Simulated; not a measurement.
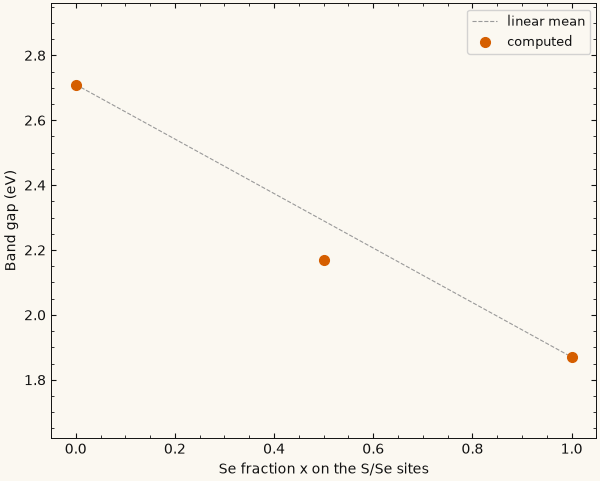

Band gap against composition for ordered alloys between ZnS (x = 0) and ZnSe (x = 1) on the zincblende lattice, each cell relaxed with r2SCAN. Gaps are the smallest over the k points computed, and direct or indirect in the zone of each ordered cell. r2SCAN, built-in PAW set, no spin polarisation, no spin-orbit coupling.

> How large is the bowing?

With b = (linear mean − gap)/[x(1 − x)], the cells give 0.5 eV for Zn2SeS (CuAu order).

| cell | x | atoms | space group | volume (Å³/atom) | gap (eV) | kind |
| --- | --- | --- | --- | --- | --- | --- |
| ZnS | 0.00 | 2 | F-43m | 19.55 | 2.71 | direct |
| Zn2SeS | 0.50 | 4 | P-4m2 (CuAu order) | 21.10 | 2.17 | direct |
| ZnSe | 1.00 | 2 | F-43m | 22.72 | 1.87 | direct |

The end compounds differ by 5.1 % in lattice parameter (cube root of the volume). Small ordered cells aren't random alloys; their gaps depend on the ordering. The PAW data sets were made with another functional. LDA, GGA and most meta-GGA functionals understate gaps. Zn2SeS and ZnSe: spin-orbit coupling is left out, which matters for Se. Zn2SeS: the cell was built by a generator and needn't be a form met in nature.

Run times: 3 timed runs behind this (r2SCAN single point; inputs of 2 to 4 atoms) took 0.57 to 17 s of wall time each, on 2 to 4 threads of AMD EPYC 9R45 (Zen 5) or Arm Neoverse V1 (where recorded). Some hosts were shared, and the program was a development build.
